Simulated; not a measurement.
# Energy of Bi along an even scaling of the cell

System: Bi (C2/c, 2 atoms in the cell).
Method: DFT, LDA (PW92), plane waves (420 eV) with PAW, scalar-relativistic, no spin polarisation.

The 6 runs differ only in the geometry, by an even scaling of the cell at fixed fractional positions.

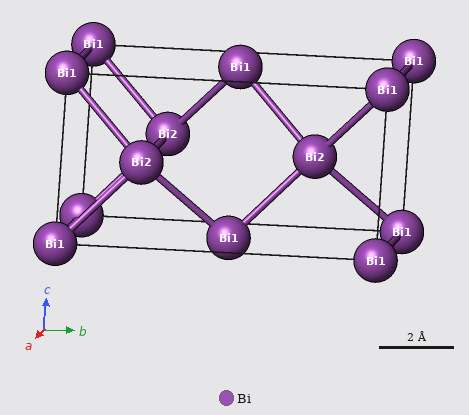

Figure 1. The structure of run 4 (ball-and-stick view of the cell 2 times as large as that of the calculation, set on its symmetry axes, seen slightly off an axis; atoms are numbered from 1 in the order of the input).

## Input of run 4
```yaml
crystal:
  lattice:
    - [-3.1297342438, 3.1732870124, 1.6673839197]
    - [3.1732870124, -3.1297342438, 1.6673839197]
    - [3.1039938368, 3.1039938368, -1.5876169442]
  atoms:
    - { symbol: Bi, position: [0.0004446305, 0.9995553695, 0.0] }
    - { symbol: Bi, position: [0.7495553695, 0.2504446305, 0.5] }
hamiltonian:
  xc: lda
  pseudopotentials:
    kind: paw
    paw:
      Bi: "pseudopotentials/Bi.paw"
basis:
  ecutwfc: 420
  fft_grid_basis: typed
kpoints:
  mp_grid: { grid: [12, 12, 8], shift: [0, 0, 0] }
magnetization:
  spin_polarized: false
scf:
  occupations: { method: fermi_dirac, width: 0.1 }
  lower_state_search: "off"
output:
  stress: true
```

Run 3 differs from it as follows:
```diff
-    - [-3.1297342438, 3.1732870124, 1.6673839197]
-    - [3.1732870124, -3.1297342438, 1.6673839197]
-    - [3.1039938368, 3.1039938368, -1.5876169442]
+    - [-3.0890837434, 3.1320708276, 1.6457271318]
+    - [3.1320708276, -3.0890837434, 1.6457271318]
+    - [3.0636776652, 3.0636776652, -1.5669962083]
```

## Results, with one run withheld

| run | volume per atom (Å³) | free energy per atom, from the lowest run given (meV) | pressure (GPa) |
| --- | --- | --- | --- |
| 1 | 27.787 | 101.75 | 10.30 |
| 2 | 30.313 | 3.22 | 2.77 |
| 3 | 31.576 | ? | ? |
| 4 | 32.840 | 0.00 | −2.00 |
| 5 | 34.103 | 22.71 | −3.69 |
| 6 | 35.366 | 57.35 | −5.04 |

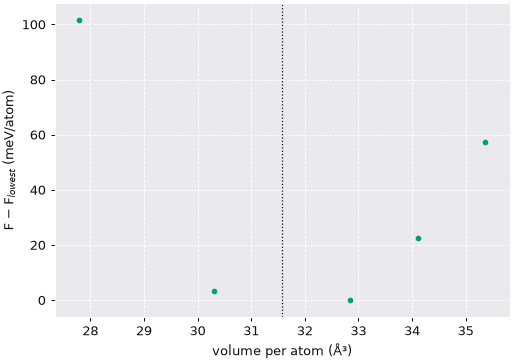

Figure 2. Free energy per atom of the runs given; the dotted line marks run 3.

Estimate the energy of run 3 from the others.

A cubic polynomial in V^(−2/3) (the Birch–Murnaghan form), fitted to the 5 runs given, misses them by under 0.01 meV per atom. With x = V^(−2/3) − 0.09946 Å⁻², it reads F = −7.4507 − 1319.7 x + 1.2966e+06 x² + 4.2744e+06 x³ (meV per atom). At run 3 it gives −7.76 meV per atom, and the run itself gives −7.76. The slope of the fit gives a pressure −dF/dV of 0.12 GPa there, and the run prints 0.12 GPa. The fit has its minimum at 31.638 Å³ per atom, where V d²F/dV² gives 58.6 GPa. Cell shape and fractional positions are held, so this is the stiffness under even scaling; the relaxed bulk modulus wasn't computed.

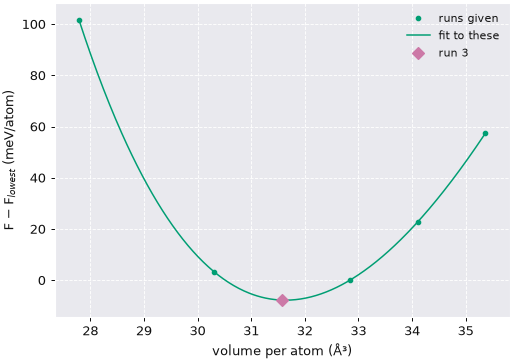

Figure 3. The fit and the withheld run.

## Output, shortened to warnings, some set-up lines, iterations and results (run 3)
```
Warning: [file] the record states the generating functional pbe (its physics header spells it `PBE`), which answers neither for hamiltonian.xc's functional nor for the lda family's — results may be inconsistent (PPs are generated against a specific XC)
Basis set: ecut = 420 eV, 1247 PW (Γ)
Symmetry: 4 space group operations
k-points: 320 of 1152
Initial density: superposition of atomic densities (neutral atoms: chi_scale 0, normalization atom), corrected by the library's trained network
[...]
SCF iter   1: F=—  HF=-24171.686473 eV  |F-HF|=—  |Δ(HF+E_count)|=         —  Δρ=3.56e-3  dr2=4.24e-3  ethr=1.77e-3  ⟨swp⟩=5.9  Hψ=29230  notcnv=0
SCF iter   2: F=—  HF=-24171.685164 eV  |F-HF|=—  |Δ(HF+E_count)|=   1.31e-3  Δρ=2.03e-3  dr2=1.51e-3  ethr=1.41e-5  ⟨swp⟩=1.8  Hψ=10944  notcnv=0
SCF iter   3: F=—  HF=-24171.684777 eV  |F-HF|=—  |Δ(HF+E_count)|=   3.87e-4  Δρ=3.13e-4  dr2=8.41e-5  ethr=5.02e-6  ⟨swp⟩=2.6  Hψ=10962  notcnv=0
SCF iter   4: F=—  HF=-24171.684768 eV  |F-HF|=—  |Δ(HF+E_count)|=   9.00e-6  Δρ=3.11e-4  dr2=3.55e-5  ethr=2.80e-7  ⟨swp⟩=2.0  Hψ=10913  notcnv=0
SCF iter   5: F=—  HF=-24171.684748 eV  |F-HF|=—  |Δ(HF+E_count)|=   1.91e-5  Δρ=7.73e-5  dr2=2.26e-6  ethr=1.18e-7  ⟨swp⟩=2.0  Hψ=10448  notcnv=0
SCF iter   6: F=-24171.684748 eV  HF=-24171.684748 eV  |F-HF|=3.82e-8  |Δ(HF+E_count)|=   8.87e-7  Δρ=1.24e-5  dr2=8.39e-8  ethr=3.33e-10  ⟨swp⟩=4.1  Hψ=28699  notcnv=0
SCF 1 converged in 6 iterations: F = -24171.684748 eV  dr2 = 8.39e-8
SCF converged after 6 iterations
Free energy (F): -24171.684748 eV
Harris-Foulkes:  -24171.684748 eV  (|F-HF|=3.82e-8)
Internal energy: -24171.646871 eV  (E = F + TS)
E sigma→0 (E₀):  -24171.665809 eV
Entropy (-TS):   -0.037877 eV (-18.938 meV/atom)
Fermi energy:    11.102405 eV
--- Per-component energies (eV) ---
  E_band       = -179.708340
  E_kinetic    = 607.865742
  E_local      = -2892.750506  (includes V_loc(G=0)·N_el)
  E_nonlocal   = 1126.903820
  E_hartree    = 923.306624
  E_xc         = -302.059257
  E_vxc        = -290.636752  (∫ρ·V_xc dr)
  E_paw        = -20705.386730  (= ΣΔE_a)
  E_vpaw       = -577.706610  (= ΣTr[D̂ρ^β])
  E_aug_tail   = -0.001045  (compensation charges beyond the density's cutoff)
  E_ewald      = -2929.515749
  E_core_change = -0.009770  (= ΣΔE_core)
  E_smearing   = -0.037877  (= −TS)
  E_closure    = -0.000000  (closes the sum)
  Σ components = -24171.684748   (vs F -24171.684748, Δ=0.00e0)
--- Stress (GPa, compression-positive) ---
        0.103117       0.200173      -0.160736
        0.200173       0.103117      -0.160736
       -0.160736      -0.160736       0.138797
  P = ⅓ Tr σ = 0.1150 GPa (1.150 kbar)
```

The program warns: the PAW datasets were made with another functional. Spin–orbit coupling is left out, which matters for Bi.

Cost: 6 timed runs behind this (inputs of 2 atoms) took 2.6 to 3.1 s of wall time each (median 2.8 s), on 2 threads of AMD EPYC 9R45 (Zen 5). The hosts were shared, so the times are rough. The program was a development build.
